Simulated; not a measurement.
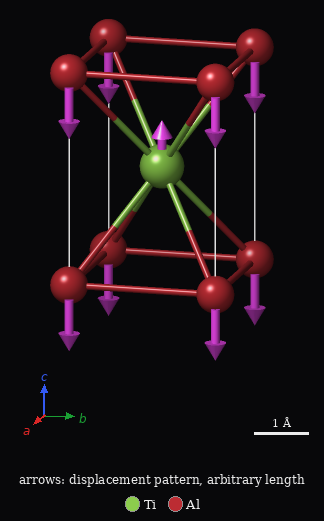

One vibrational mode of crystalline TiAl (a generated structure) at the zone centre. The pink arrows are the displacements of the atoms (eigenvector over the root of the mass), of arbitrary overall length and sign. Style: ball-and-stick. Shown: the cell of the calculation, slightly off an axis.

Method: DFT PBE, scalar-relativistic, plane waves, PAW.

Input
```yaml
crystal:
  lattice:
    - [2.8253521409, 0.0, 0.0]
    - [0.0, 2.8253521409, 0.0]
    - [0.0, 0.0, 4.0764215337]
  atoms:
    - { symbol: Ti, position: [0.5, 0.5, 0.5] }
    - { symbol: Al, position: [0.0, 0.0, 0.0] }
basis:
  ecutwfc: 420
kpoints:
  mp_grid: { grid: [20, 20, 14] }
hamiltonian:
  xc: pbe
scf:
  occupations: { method: fermi_dirac, width: 0.15 }
output:
  eigenvalues: true
phonons:
  method: dfpt
  eigenvectors: true
```

Run as
```bash
dft run input.yaml --threads 1 --pin off --max-ram 2560MiB --backend cpu --events-out ev --progress --plain --runs-dir out
```

The frequencies depend somewhat on the k-mesh and the smearing.

Describe the mode and give its frequency.

Answer. This is the A₂u mode at 302 cm⁻¹, the highest optical level, infrared-active by symmetry. The Al sublattice moves against the Ti sublattice, along c; the kinetic energy is shared as Al 64 %, Ti 36 %. In this calculation the crystal has no gap, so free carriers would screen its infrared response.

The PBE phonon run behind this took 98 s (wall time) on one thread of Intel Xeon Platinum 8488C (Sapphire Rapids), with a peak memory of 1.4 GiB. The host was shared, and the program was a development build.
